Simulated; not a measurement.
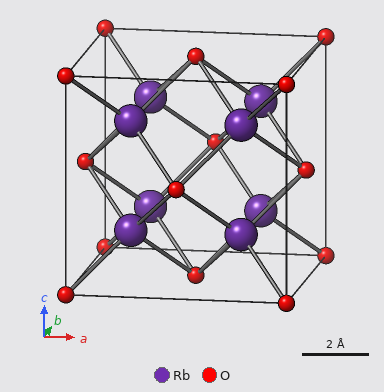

Crystal structure, ball-and-stick style, seen slightly off an axis. The conventional unit cell is drawn as a box. Cell: a = 6.87 Å, b = 6.87 Å, c = 6.87 Å, α = 90.00°, β = 90.00°, γ = 90.00°.

It derives from a generated cell, made by putting these elements into a known structure type (the compound may or may not exist in this form). The picture shows the end point of a geometry optimisation with DFT, PAW plane waves, PBE.

Question: Notes on the structure:

Answer: The compound is Rb2O. It belongs to space group Fm-3m (No. 225) and has a face-centred cubic lattice. This arrangement goes by the name antifluorite. Atoms per cell: 12 (8 Rb, 4 O). Each Rb atom is coordinated by four O in a tetrahedral arrangement at about 3.0 Å. Each O has eight Rb in a cubic arrangement at about 3.0 Å. The bonds build a three-dimensional framework.

Calculation details: DFT, PAW plane waves, PBE; a basis cut at 420 eV, k-points about 0.23 Å⁻¹ apart, cold smearing of 0.069 eV, no spin polarisation.

Question: What is the band gap, if any?

Answer: A semiconductor at this level, with a gap of 1.35 eV on the k-mesh.

Question: List the Bader charges.

Answer: Rb +0.73 e; O -1.46 e.

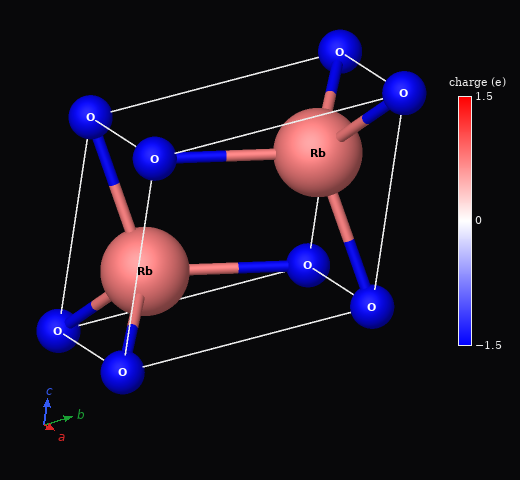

The atoms coloured by those charges. The run's cell of 3 atoms is drawn, so axes and origin can differ from the first picture.

Question: Do the forces and the stress vanish for this geometry?

Answer: Yes. All forces vanish to within 0.01 eV/Å. The pressure is 0.0 GPa, close to zero.

The run behind this (3 atoms in its input) took 11 s of wall time on 2 threads of Arm Neoverse V1. The command was `dft run input.yaml --threads 2 --pin off --max-ram 3584MiB --backend cpu --events-out ev --progress --plain --runs-dir out`. The host was shared with other jobs. The program was a development build.
